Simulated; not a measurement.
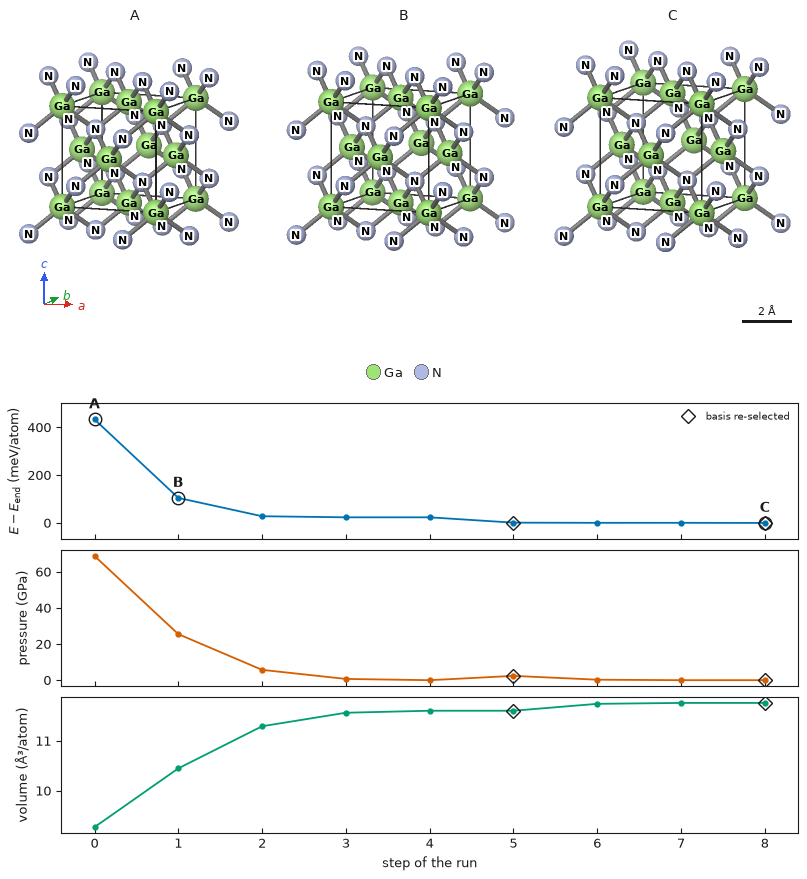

Frames of a relaxation of a crystal of GaN (built on the zincblende type), marked on the history of the run. Style: ball-and-stick. Shown: the conventional cell (4 times the calculation's cell), slightly off an axis. Lengths and directions refer to the drawn axes.

Level of theory: DFT, PBE, plane waves, PAW. Settings: plane-wave cutoff 420 eV; k-point mesh 10 × 10 × 10; occupations fermi dirac; smearing width 0.02 eV; no spin polarisation; cell and atoms relaxed; force threshold 0.005 eV/Å.

Question: Describe the path.

Answer: The atoms keep their places relative to the cell (all moves are under 0.005 Å). Cell: a = b = c 4.201 → 4.548 Å (+8.3 %). Volume +26.9 %. Among the contacts that change: Ga–N 1.819 → 1.969 Å. The space group stays F-43m (No. 216). After 6 accepted moves (8 points after the start) the energy has fallen by 433 meV per atom. All forces vanish by symmetry, so only the cell relaxes. Pressure: 68.76 GPa at the start and 0.02 GPa at the end. At 2 points the geometry stayed and the basis and grid were re-selected for the new cell (energy shift of 22.4 meV per atom at most each time). Energy changes below include the shifts from bases selected anew. From step 0 to 1: volume +12.7 %, energy −328 meV per atom. From step 1 to 8: volume +12.6 %, energy −105 meV per atom.

```tsv
step	E − E(0), meV/atom	pressure, GPa	volume, Å³/atom	note
0	0.00	68.76	9.271	
1	-328.44	25.50	10.449	
2	-405.08	5.73	11.294	
3	-409.65	0.71	11.565	
4	-409.62	0.00	11.605	
5	-431.98	2.40	11.605	same geometry, new basis
6	-432.67	0.28	11.744	
7	-432.63	0.01	11.762	
8	-433.11	0.02	11.762	same geometry, new basis
```

Run time: the PBE relaxation behind this (2 atoms in its input) took 8.8 s of wall time on 2 threads of Arm Neoverse V1, with a peak memory of 0.28 GiB. Command: `dft run input.yaml --threads 2 --pin off --max-ram 2211MiB --backend cpu --events-out ev --progress --plain --runs-dir out`. The host was shared, so the time is rough. The program was a development build.
